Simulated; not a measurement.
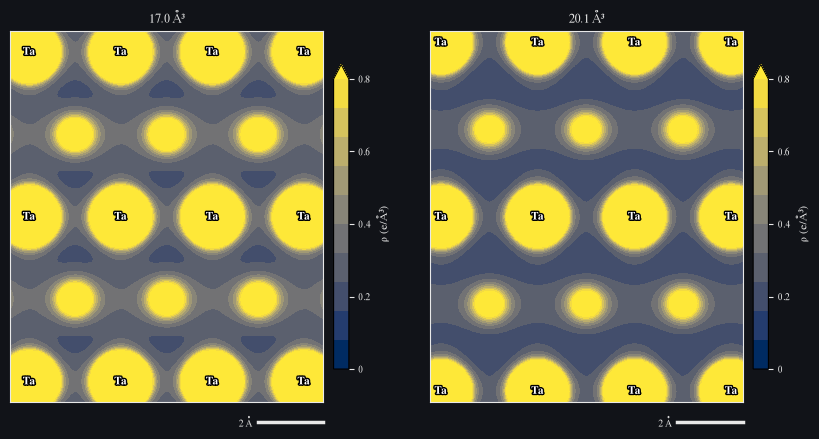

Ta. The valence pseudo-density of cells scaled evenly to different volumes (given per atom above each panel), on the (010) plane of each (indices in the axes of the cell below), at one length scale and on one colour scale.

A generated structure, not necessarily the stable one.

These are results of DFT, BLYP, plane waves (420 eV) with PAW, scalar-relativistic, not measurements.

The largest cell:

```cif
data_structure
_symmetry_space_group_name_H-M 'P 1'
_symmetry_Int_Tables_number 1
_cell_length_a 2.9560
_cell_length_b 2.9560
_cell_length_c 5.3215
_cell_angle_alpha 90.000
_cell_angle_beta 90.000
_cell_angle_gamma 120.000
_cell_volume 40.27
loop_
_atom_site_label
_atom_site_type_symbol
_atom_site_fract_x
_atom_site_fract_y
_atom_site_fract_z
_atom_site_occupancy
Ta1 Ta 0.33333 0.66667 0.25000 1
Ta2 Ta 0.66667 0.33333 0.75000 1
```

| volume (Å³/atom) | Ta–Ta contact in the plane (Å) | ρ at its midpoint (e/Å³) | pressure (GPa) | 
| --- | --- | --- | --- |
| 17.04 | 2.796 | 0.346 | 28.7 | 
| 17.81 | 2.838 | ? | ? | 
| 20.13 | 2.956 | 0.278 | −6.1 | 

What values belong in the row with question marks?

Answer. Over the known rows ln ρ falls by 1.37 per Å of Ta–Ta distance (the line through the two), which gives 0.327 e/Å³ at 2.838 Å; the calculation gives 0.326 e/Å³. For the pressure, a straight line in volume between the neighbouring rows gives 20.0 GPa; the calculation gives 17.3, lower because pressure rises ever faster on compression.

Cost: 3 timed runs behind this (BLYP equation of state; inputs of 2 atoms) took 1.7 to 1.8 s of wall time each, on 2 threads of Arm Neoverse V2. The hosts were shared with other jobs. The program was a development build.
